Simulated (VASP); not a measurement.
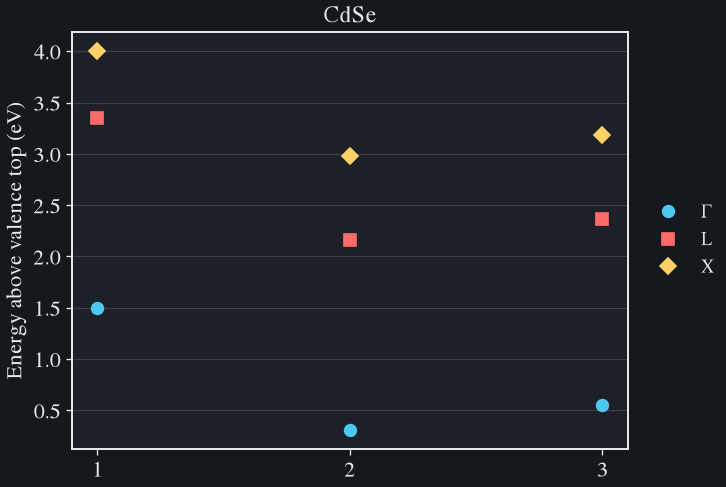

Lowest conduction level at each named k point, counted from the valence-band top at Γ, by several methods on one cell of zincblende CdSe, space group F-43m, 2 atoms in the primitive cell; cubic a = 6.136 Å. All runs are without spin-orbit coupling and carry no moments.

Which column is which method? They are LDA, PBE and HSE06.

1 is HSE06; 2 is LDA; 3 is PBE.

```csv
method,program,Γ (eV),L (eV),X (eV)
LDA,VASP,0.31,2.16,2.98
PBE,VASP,0.55,2.36,3.18
HSE06,VASP,1.50,3.35,4.00
```

Does HSE06 shift these levels rigidly from PBE?

The shifts are +0.95 eV at Γ, +0.99 eV at L and +0.82 eV at X: a spread of 0.17 eV on a mean of 0.92 eV, so one shift describes them only roughly.

Settings. LDA: VASP PAW LDA potentials, release 64 (Cd, Se), 6×6×6 k mesh, 520 eV cutoff, Gaussian smearing of 0.01 eV (VASP 6.6.1). PBE: VASP PAW PBE potentials, release 64 (Cd, Se), 6×6×6 k mesh, 520 eV cutoff, Gaussian smearing of 0.01 eV (VASP 6.6.1). HSE06: VASP PAW PBE potentials, release 64 (Cd, Se), 4×4×4 k mesh, 520 eV cutoff, Gaussian smearing of 0.01 eV (VASP).

Spin-orbit coupling is left out, which matters for Se. LDA, GGA and most meta-GGA functionals understate gaps. HSE06: the k mesh is coarse, so the values aren't converged, least of all with exact exchange. HSE06: the PAW data sets were made with another functional. The usual form of CdSe is wurtzite, though both occur.

Wall time of the runs with 2 atoms in the input: PBE single point, 7.3 s; LDA single point, 7.7 s; HSE06 single point, 8.2 min. They ran on one MPI rank of Intel Xeon 6975P-C (Granite Rapids). Launch command: `mpirun -np 1 vasp_std > vasp.out`. The times give a sense of scale, and aren't a controlled comparison. The hosts were shared with other jobs.
